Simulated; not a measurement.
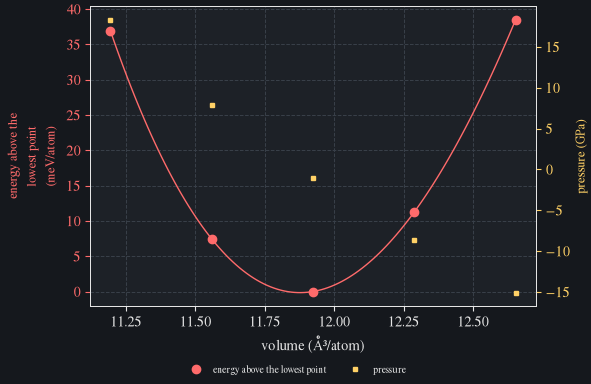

The figure shows the energy above the lowest point and pressure against volume for ZrN, space group Fm-3m (No. 225) (one of a set of cubic test structures, which need not be the stable phase).

Method: equation of state of a cubic crystal from periodic Kohn-Sham density functional theory without spin, third-order Birch-Murnaghan fit to the free energies; pressure corrected for the finite basis (development build). Level: HSE06.

| setting | value |
| --- | --- |
| structure type | rock salt |
| atoms in cell | 2 |
| space group number | 225 |
| lattice centring | face-centred primitive |
| k mesh | 4×4×4 |
| occupation method | Fermi–Dirac |
| occupation width | 0.1 eV |
| wave cutoff | 870 eV |
| datasets | hand-made PAW |
| density tolerance | 1e-10 eV |
| bands | 13 |
| density cutoff ratio | 4 |
| search for lower states | default |
| exchange singularity | regularized |

**Give the fitted equation-of-state parameters.**

A third-order Birch–Murnaghan fit gives V0 = 11.88 Å³/atom, B0 = 273 GPa and B′ = 4.3.

**What does the pressure do across the range?**

It falls from 18.3 GPa at volume 11.19 Å³/atom to −15.1 GPa at 12.65 Å³/atom, and changes sign near 11.88 Å³/atom.

Keep in mind: coarse k-mesh, values are not converged in k.

The computed values:

```tsv
volume (Å³/atom)	energy above the lowest point (meV/atom)	pressure (GPa)
11.19	37.0	18.3
11.56	7.5	7.8
11.92	0.0	-1.1
12.29	11.3	-8.6
12.65	38.5	-15.1
```
